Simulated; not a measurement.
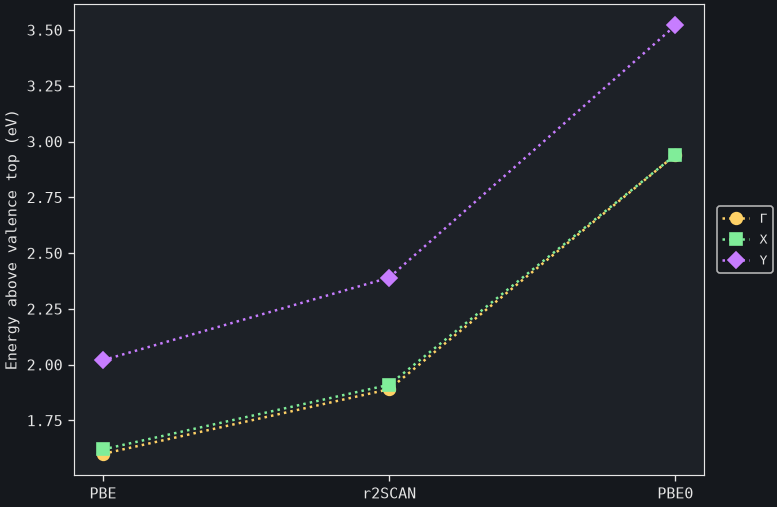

Lowest conduction level at each named k point, counted from the valence-band top at Γ, by several methods on one cell of AlGaP$_{2}$ (ordered alloy on zincblende lattice), space group Pmn2_1 (No. 31), 8 atoms in the cell, relaxed with r2SCAN; a = 3.87 Å, b = 7.73 Å, c = 5.46 Å, α = 90.00°, β = 90.00°, γ = 90.00°. All runs are without spin-orbit coupling and carry no moments. In reduced coordinates of the cell that was run, X is (−0.5, 0, 0) and Y is (0, 0, −0.5).

| method | program | Γ (eV) | X (eV) | Y (eV) |
| --- | --- | --- | --- | --- |
| PBE | unnamed code | 1.60 | 1.62 | 2.02 |
| r2SCAN | unnamed code | 1.89 | 1.91 | 2.39 |
| PBE0 | unnamed code | 2.94 | 2.94 | 3.52 |

One method is left out: HSE06. Predict its row. It was run as: HSE06, built-in PAW set, 4×2×4 k mesh, 420 eV cutoff, fixed occupations.

Answer. HSE06 screens off the long-range part of PBE0's exact exchange, so it lies between PBE and PBE0, here 0.67 eV under PBE0 at Γ. HSE06 gives 2.27 eV at Γ, 2.28 eV at X and 2.86 eV at Y, which is +0.67 eV from PBE at Γ.

Does HSE06 shift these levels rigidly from PBE?

Answer. The shifts are +0.67 eV at Γ, +0.66 eV at X and +0.84 eV at Y, and at points that aren't plotted +0.74 eV (Z), +0.87 eV (T), +0.85 eV (S), +0.75 eV (U) and +0.88 eV (R): over the named points that both runs hold, a spread of 0.22 eV on a mean of 0.78 eV, so one shift describes them only roughly.

How do the methods rank at Γ?

Answer. From low to high: PBE 1.60, r2SCAN 1.89, HSE06 2.27, PBE0 2.94 eV.

Settings. PBE: built-in PAW set, 6×4×6 k mesh, 420 eV cutoff, Fermi-Dirac smearing of 0.02 eV. r2SCAN: built-in PAW set, 6×4×6 k mesh, 500 eV cutoff, fixed occupations. PBE0: built-in PAW set, 4×2×4 k mesh, 420 eV cutoff, fixed occupations.

The cell was built by a generator and needn't be a form met in nature. r2SCAN, HSE06 and PBE0: the PAW data sets were made with another functional. LDA, GGA and most meta-GGA functionals understate gaps. HSE06 and PBE0: the k mesh is thin for exact exchange. In reduced coordinates of the cell that was run, Z is (0, −0.5, 0), T is (0, −0.5, −0.5), S is (−0.5, 0, −0.5), U is (−0.5, −0.5, 0) and R is (−0.5, −0.5, −0.5).

Wall-clock times with 8 atoms in the input: PBE band structure, 13 s; r2SCAN single point, 14 s; HSE06 single point, 72 s; PBE0 single point, 73 s. They ran on 4 threads of Arm Neoverse V2. Launch command: `dft run input.yaml --threads 4 --pin off --max-ram 6451MiB --backend cpu --events-out ev --progress --plain --runs-dir out`. The times give a sense of scale, and aren't a controlled comparison. The hosts were shared with other jobs. The program was a development build.
